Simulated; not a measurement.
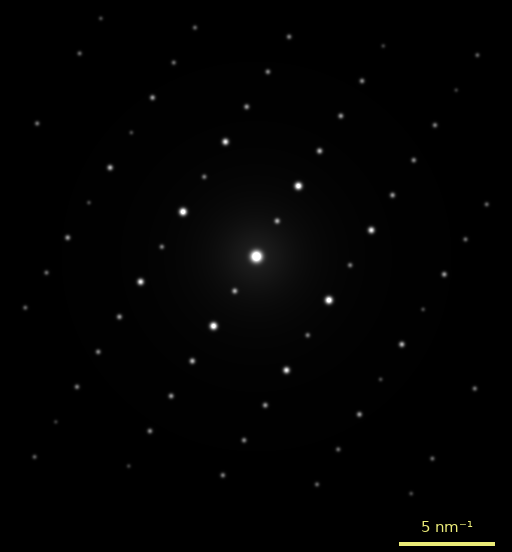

Simulated selected-area electron diffraction pattern (100 kV, kinematic approximation, thin crystal, B = 0.5 Å² for all atoms).

It belongs to Cl, space group R-3m (No. 166), a = 4.448 Å, c = 13.898 Å (hexagonal axes). Structure: the geometry relaxed with DFT PBE, scalar-relativistic, plane waves, PAW; the starting structure was generated, so it need not be a known form of this composition.

> Determine the zone axis from the geometry of the pattern.

The spots form a rectangular net whose two shortest vectors correspond to d = 4.63 Å and 2.22 Å, 90.0° apart. They index as 0 0 3 and 1 -2 0, so the zone axis is [210] (or an equivalent direction of <210>).

> List the strongest reflections.

Strongest reflections with d > 0.80 Å, one of each family (|F|² from tabulated Gaussian fits of the electron scattering factors, times a small damping for the curvature of the Ewald sphere):

| hkl | d (Å) | I (strongest = 100) |
| --- | --- | --- |
| 1 -2 0 | 2.224 | 100 |
| 0 0 6 | 2.316 | 91 |
| 1 -2 6 | 1.604 | 38 |
| 0 0 9 | 1.544 | 14 |
| 2 -4 0 | 1.112 | 14 |
| 0 0 3 | 4.633 | 10 |

Timing: the PBE cell relaxation behind this (2 atoms in its input) took 60 s of wall time on one thread (processor not recorded). The program was a development build.
